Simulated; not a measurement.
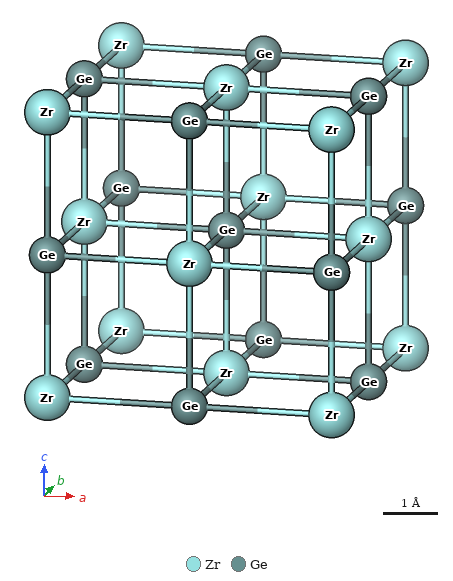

Lattice vibrations of crystalline ZrGe (a generated structure) at a fixed volume, at the zone centre. A ball-and-stick model of the conventional cell (4 times the calculation's cell), seen slightly off an axis. Lengths and directions refer to the drawn axes.

Theory: DFT PBEsol, scalar-relativistic, plane waves, PAW. Set-up: plane-wave cutoff 420 eV; k-point mesh 14 × 14 × 14; occupations fermi dirac; smearing width 0.15 eV; no spin polarisation.

The frequencies depend somewhat on the k-mesh and the smearing.

Q: Which optical modes does it have, at what frequencies, and is it stable there?

A: The calculation's cell holds 2 atoms, so there are 3 optical modes, in 1 level. The optical modes span T₁u. No level is unstable.

```
level  symmetry  frequency (cm⁻¹)         activity
    1       T₁u               230  infrared-active
```

The crystal is a metal, so free carriers screen the infrared response.

The displacement patterns (one member of each degenerate set):

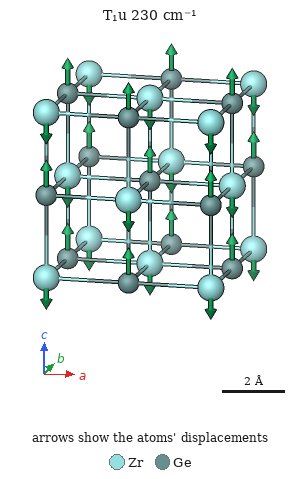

Cost: the PBEsol phonon run behind this needed 97 s (wall time) on one thread of Arm Neoverse N1. Launch command: `dft run input.yaml --threads 1 --pin off --max-ram 1228MiB --backend cpu --events-out ev --progress --plain --runs-dir out`. The host was shared, so the time is rough. The program was a development build.
